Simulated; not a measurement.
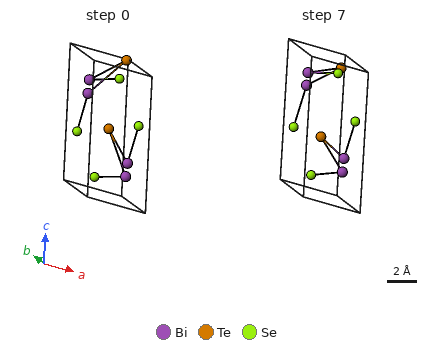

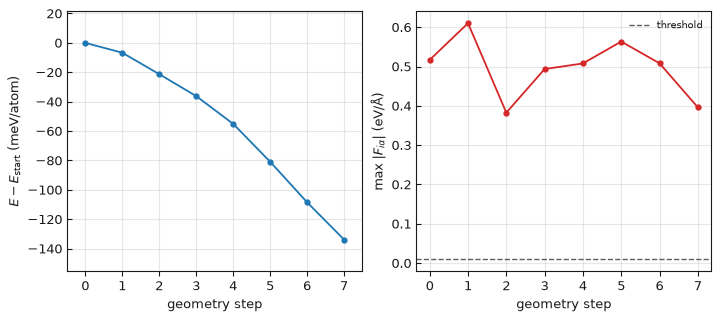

First and last geometry of a relaxation of crystalline Bi₂TeSe₂ (built on the Li2PdO2-71 type type), with the history of the run. A ball-and-stick model of the cell of the calculation, reduced to other axes, seen slightly off an axis. Lengths and directions refer to the drawn axes.

Case: shaken.

Theory: DFT, PBEsol, plane waves, PAW. Set-up: plane-wave cutoff 420 eV; k-point mesh 6 × 6 × 6; occupations fermi dirac; smearing width 0.05 eV; no spin polarisation; cell and atoms relaxed; force threshold 0.01 eV/Å; at most 120 steps.

What do the curves and the structures tell?

The run was cut off at its time limit before the relaxation converged, so the last structure is only a point on the way. Over 7 geometry steps the energy falls by 134 meV per atom. The largest force component goes from 0.52 to 0.4 eV/Å. The pressure goes from −0.54 to 0.98 GPa. A Te atom moves most relative to the cell: 0.95 Å roughly along [−1 −1 −1]. By element the largest moves are Te 0.95 Å, Bi 0.38 Å, Se 0.20 Å. The drawn cell changes as follows: a 4.296 → 4.201 Å (−2.2 %), b 7.242 → 7.563 Å (+4.4 %), c 10.438 → 10.773 Å (+3.2 %), α 101.3° → 102.0°, β 101.7° → 101.2°, γ 107.0° → 106.1°; the volume changes by +5.9 %. Near-neighbour distances that change, for instance: Bi–Te 3.883 → 3.164 Å, Bi–Te 3.892 → 3.198 Å, Bi–Te 3.774 → 3.165 Å, Bi–Te 3.850 → 3.242 Å. Among the angles between lasting bonds that change: Bi–Se–Bi 137.4° → 144.1°, Bi–Se–Bi 107.3° → 100.7°, Bi–Se–Bi 98.6° → 104.2°. The space group stays P1 (No. 1). Cost: 25 min on 2 threads of Arm Neoverse V1, with other jobs on the host, peak memory 1.8 GiB.

```json
{"step": "0", "E − E(0), meV/atom": "0.00", "largest force component, eV/Å": "0.5170", "pressure, GPa": "-0.54", "volume, Å³/atom": "29.255"}
{"step": "1", "E − E(0), meV/atom": "-6.69", "largest force component, eV/Å": "0.6102", "pressure, GPa": "0.33", "volume, Å³/atom": "28.488"}
{"step": "2", "E − E(0), meV/atom": "-21.27", "largest force component, eV/Å": "0.3827", "pressure, GPa": "0.17", "volume, Å³/atom": "28.679"}
{"step": "3", "E − E(0), meV/atom": "-36.18", "largest force component, eV/Å": "0.4936", "pressure, GPa": "0.43", "volume, Å³/atom": "28.766"}
{"step": "4", "E − E(0), meV/atom": "-55.07", "largest force component, eV/Å": "0.5078", "pressure, GPa": "0.92", "volume, Å³/atom": "28.892"}
{"step": "5", "E − E(0), meV/atom": "-80.83", "largest force component, eV/Å": "0.5636", "pressure, GPa": "1.43", "volume, Å³/atom": "29.284"}
{"step": "6", "E − E(0), meV/atom": "-108.43", "largest force component, eV/Å": "0.5082", "pressure, GPa": "1.26", "volume, Å³/atom": "30.074"}
{"step": "7", "E − E(0), meV/atom": "-133.78", "largest force component, eV/Å": "0.3962", "pressure, GPa": "0.98", "volume, Å³/atom": "30.986"}
```

Limits of the set-up: without a dispersion correction the spacing of layers or molecules that only dispersion holds together is unreliable.
